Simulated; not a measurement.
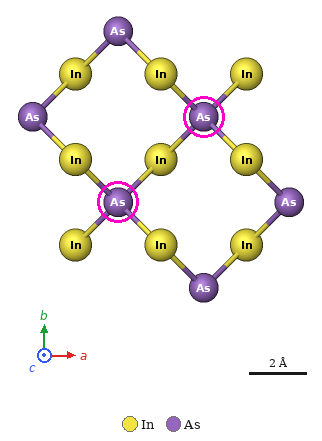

Perfect InAs. Style: ball-and-stick. Shown: the atoms within 5.4 Å of one point, in a slice 3.4 Å thick across the line of sight, along the c axis.

Method: DFT, PBEsol, PAW, plane waves. (plane-wave cutoff 420 eV; k-point mesh 1 × 1 × 1; mesh shifted by (0.25, 0.25, 0.25); collinear spin) Fermi-Dirac smearing of 0.01 eV. A uniform background neutralises the charged cell. The axes drawn are those of the host's conventional cell.

Two arsenic atoms are taken out (a divacancy), the two sites 4.3 Å apart at the ringed places, in charge state +2. The supercell has 64 sites, and the atoms are relaxed at the host's cell.

**Predict the relaxed surroundings of the defect.**

One site: around the empty As site the host had 4 In at 2.64 Å; after relaxation the nearest atoms are 2 In at 2.17 to 2.18 Å. The other site: around the empty As site the host had 4 In at 2.64 Å; after relaxation the nearest atoms are 1 In at 1.98 Å. Of the host's atoms, an indium atom moves furthest from its site, by 0.72 Å. The cell ends without a net magnetic moment.

The relaxed defect, seen from the same direction:

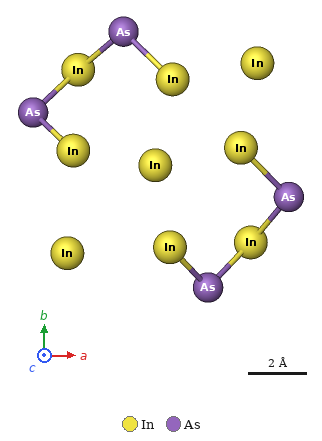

Limits of the set-up: the cell is charged, on a uniform background, and energies carry no finite-size correction.

Run time: the PBEsol relaxation behind this (62 atoms in its input) took 30 s (wall time) on one NVIDIA GB300 GPU, with 8 threads of Arm Neoverse V2. Launch command: `dft run in.yaml --threads 8 --pin off --max-ram 118750MiB --runs-dir r --events-out ev --progress --plain --backend cuda --devices 0,`. The machine was shared with other jobs. The program was a development build.
